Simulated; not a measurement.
The calculation's input:

```
crystal:
  lattice:
    - [0.0, 3.8694971258, 3.8694971258]
    - [3.8694971258, 0.0, 3.8694971258]
    - [3.8694971258, 3.8694971258, 0.0]
  atoms:
    - { symbol: Rb, position: [0.0, 0.0, 0.0] }
    - { symbol: Br, position: [0.25, 0.25, 0.25] }
kpoints:
  mp_grid: { grid: [4, 4, 4] }
  band_path:
    path:
      - [0.0, 0.0, 0.0]
      - [-0.5, -0.5, 0.0]
      - [-0.375, -0.375, 0.25]
      - [-0.375, 0.0, 0.375]
      - [0.0, 0.0, 0.5]
      - [-0.5, -0.25, 0.25]
      - [0.0, 0.5, 0.5]
    npoints: 1
hamiltonian:
  xc: hse06
scf:
  occupations: { method: fixed }
  n_extra_bands: 8
magnetization:
  noncollinear: true
  spin_orbit: true
output:
  eigenvalues: true
  write_density: true
  write_potential: true
  elf: true
  volumetric_format: npy
```

Launched as:

```sh
dft run input.yaml --threads 2 --pin off --max-ram 2211MiB --backend cpu --events-out ev --progress --plain --runs-dir out
```

Below, planes, directions and counts refer to the conventional cell (a = 7.74 Å, b = 7.74 Å, c = 7.74 Å, α = 90.00°, β = 90.00°, γ = 90.00°).

Space group F-43m; started from the zincblende prototype, which need not be the ambient phase.

Computed with an electronic-structure code, DFT, HSE06 with spin-orbit coupling, plane waves, PAW.

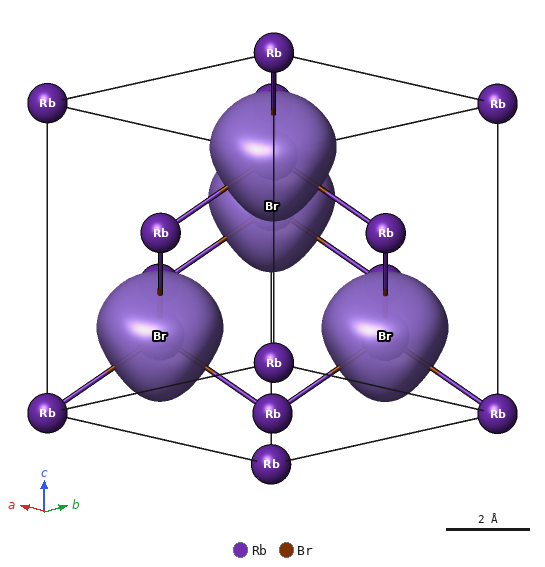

RbBr. Isosurface of the ELF at 0.65 (purple), seen at an oblique angle. Only the valence region is drawn (cores and ρ < 0.01 e/Å³ removed). Sticks mark near contacts.

Where are the electrons localised?

Answer. At this value the surface marks out four regions wrapped around Br (the valence shell of each), counted in one cell of 8 atoms. Any copies at cell faces, edges or corners count once.

Values along some short contacts:
Rb–Br (3.35 Å): the ELF is about 0.10 at the midpoint: a closed-shell, largely ionic contact.

Does the calculation give a band gap?

Answer. It is gapped, with a Kohn–Sham gap of 5.0 eV on the k-point mesh (the band edges may lie off the mesh, which would make the gap smaller).

Time and hardware: the run behind this (2 atoms in its input) needed 3.4 min of wall time on 2 threads (processor not recorded). The program was a development build.
